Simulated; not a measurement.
## Electronic structure of Te₂Pb₅Se₃ in real space

Input file:

```
crystal:
  lattice:
    - [-2.2549798, 2.2549798, 15.8759389]
    - [2.2549798, -2.2549798, 15.8759389]
    - [2.2549798, 2.2549798, -15.8759389]
  atoms:
    - { symbol: Te, position: [0.800095, 0.800095, 0.0] }
    - { symbol: Te, position: [0.199905, 0.199905, 0.0] }
    - { symbol: Pb, position: [0.695382, 0.695382, 0.0] }
    - { symbol: Pb, position: [0.304618, 0.304618, 0.0] }
    - { symbol: Pb, position: [0.903071, 0.903071, 0.0] }
    - { symbol: Pb, position: [0.5, 0.5, 0.0] }
    - { symbol: Pb, position: [0.096929, 0.096929, 0.0] }
    - { symbol: Se, position: [0.402377, 0.402377, 0.0] }
    - { symbol: Se, position: [0.0, 0.0, 0.0] }
    - { symbol: Se, position: [0.597623, 0.597623, 0.0] }
basis:
  ecutwfc: 420
kpoints:
  mp_grid: { grid: [12, 12, 12] }
  band_path:
    path:
      - [[0.0, 0.0, 0.0], [0.0, 0.0, 0.5], [0.25, 0.25, 0.25], [0.0, 0.5, 0.0], [0.0, 0.0, 0.0], [0.5, 0.5, -0.5], [0.25504367, 0.74495633, -0.25504367]]
      - [[-0.25504367, 0.25504367, 0.25504367], [0.0, 0.0, 0.0]]
      - [[0.0, 0.0, 0.5], [-0.01008734, 0.01008734, 0.5]]
      - [[0.5, 0.5, -0.01008734], [0.5, 0.5, -0.5]]
    npoints: 14
hamiltonian:
  xc: pbe
scf:
  occupations: { method: gaussian, width: 0.02 }
  n_extra_bands: 25
output:
  forces: true
  stress: true
  eigenvalues: true
  populations: true
  dos: { projected: true, de: 0.02, nscf_kmesh: { grid: [18, 18, 18] } }
  bader: true
  write_density: true
  write_potential: true
  elf: true
  volumetric_format: npy
```

Command:

```sh
dft run input.yaml --threads 4 --pin off --max-ram 8192MiB --backend cpu --events-out ev --progress --plain --runs-dir out
```

Below, planes, directions and counts refer to the conventional cell (a = 4.51 Å, b = 4.51 Å, c = 31.75 Å, α = 90.00°, β = 90.00°, γ = 90.00°).

Space group I4/mmm; a structure generated by program, which may or may not match a known phase.

Computed with an electronic-structure code, DFT PBE, scalar-relativistic, plane waves, PAW.

The density is the valence pseudo-density of a PAW calculation; it isn't the true density close to the nuclei.

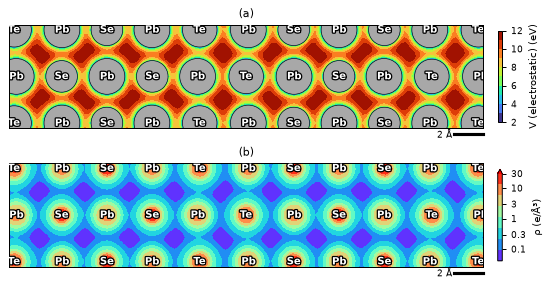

Figure 1. (a) electrostatic potential (local pseudopotential plus Hartree) felt by an electron; (b) valence electron density on the (110) plane of the conventional cell. Grey discs cover the atomic cores in the potential map.

Q: Read the bonding off the picture.

A:
- The plane passes through Te, Pb and Se nuclei.
- Pb–Se (3.08 Å): ρ at the midpoint is about 0.2 e/Å³.
- Te–Pb (3.19 Å): ρ is about 0.21 e/Å³ halfway.
- Pb–Se (3.19 Å): the density is about 0.17 e/Å³ at the midpoint.
- Te–Pb (3.27 Å): the density is about 0.19 e/Å³ at the midpoint.
- Te–Pb (3.32 Å): ρ is about 0.17 e/Å³ halfway.
- Between the atoms the lowest density in this plane is 0.04 e/Å³.
- Outside the cores the potential energy rises away from the atoms and is highest about 2.3 Å from the nearest atoms; its zero is arbitrary.

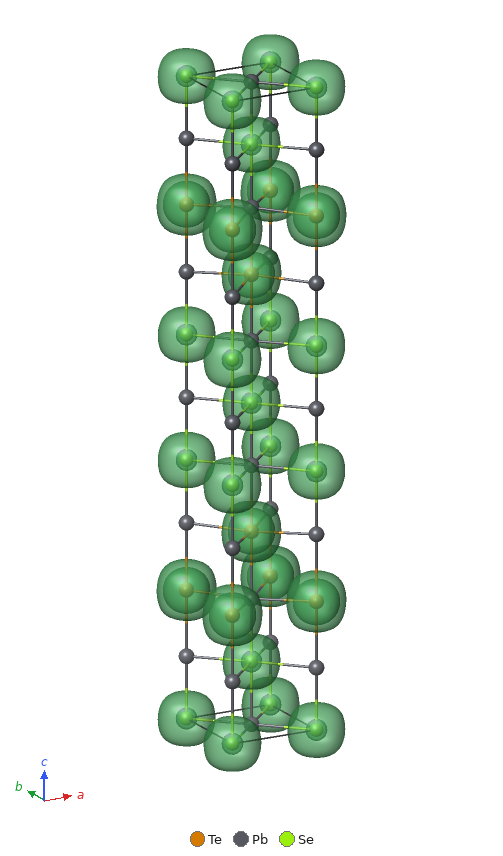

Figure 2. Isosurface of the electron localisation function at 0.6 (green), seen at an oblique angle. Core shells and regions of very low density are left out. Sticks mark near contacts.

Q: Identify the bonds, lone pairs and shells in this picture.

A: At this value the surface marks out six regions wrapped around Se (the valence shell of each) and four regions wrapped around Te (the valence shell of each), counted in one cell of 20 atoms. Regions shared between cells count once.


Pb–Se (3.08 Å): the ELF is about 0.30 at the midpoint. Te–Pb (3.19 Å): the ELF peaks at about 0.65 in the valence shell of Te, 1.2 Å from its nucleus, and drops to about 0.30 between the two atoms.

Q: Metal or insulator at this level of theory?

A: It is gapped, with a Kohn–Sham gap of 0.42 eV on the k-point mesh, an upper bound to the gap of this method.

Q: What Bader charges does the calculation give?

A: Electrons move from Pb towards Te and Se. Bader charges: Te −0.70, Pb +0.72 to +0.90 and Se −0.89 e.

Time and hardware: the PBE single point behind this (10 atoms in its input) took 5.3 min on 4 threads of Intel Xeon Platinum 8375C (Ice Lake), with a peak memory of 7.7 GiB. The host was shared, and the program was a development build.
